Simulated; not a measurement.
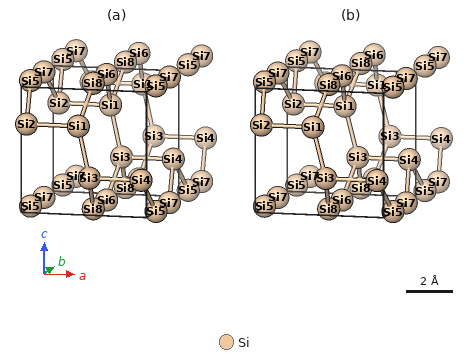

The structure of a crystal of Si (a generated structure, set up in Pmma) before (left) and after (right) a relaxation, at one scale.

Style: ball-and-stick. Shown: the cell of the calculation, repeated 1 × 2 × 1 with one cell outlined, slightly off an axis.

Computed with DFT PBE, scalar-relativistic, plane waves, PAW. Set-up: plane-wave cutoff 420 eV; k-point mesh 8 × 8 × 8; occupations gaussian; smearing width 0.1 eV; no spin polarisation; cell and atoms relaxed; force threshold 0.01 eV/Å; at most 80 steps.

Question: Describe what moved and what it gained.

Answer: The energy falls by 0.6 meV per atom in 6 accepted moves (8 points after the start). Largest force component: 0.021 eV/Å at the start, 0.0018 eV/Å at the end. Pressure: −0.04 GPa at the start and 0.00 GPa at the end. The line search rejected the trial step at point 5 of the run, counted from 0. At 1 point the geometry stayed and the basis and grid were re-selected for the new cell (energy shift of less than 0.05 meV per atom at most each time). The largest moves relative to the cell, 0.036 Å, are those of Si1, Si2, Si3 and Si4. Si3 goes roughly along +a. The drawn cell changes as follows: a 5.689 → 5.824 Å (+2.4 %), b 5.792 → 5.766 Å (−0.4 %), c 5.598 → 5.545 Å (−0.9 %); the volume changes by +0.9 %. Among the contacts that change: Si5–Si7 2.404 → 2.388 Å, Si1–Si2 2.346 → 2.331 Å, Si1–Si6 2.380 → 2.374 Å. Bond angles that change, for instance: Si2–Si1–Si3 102.3° → 104.4°. The space group stays Pmma (No. 51). Cost: 6.2 min on 1 thread of Arm Neoverse V1, on a shared host, peak memory 0.69 GiB.
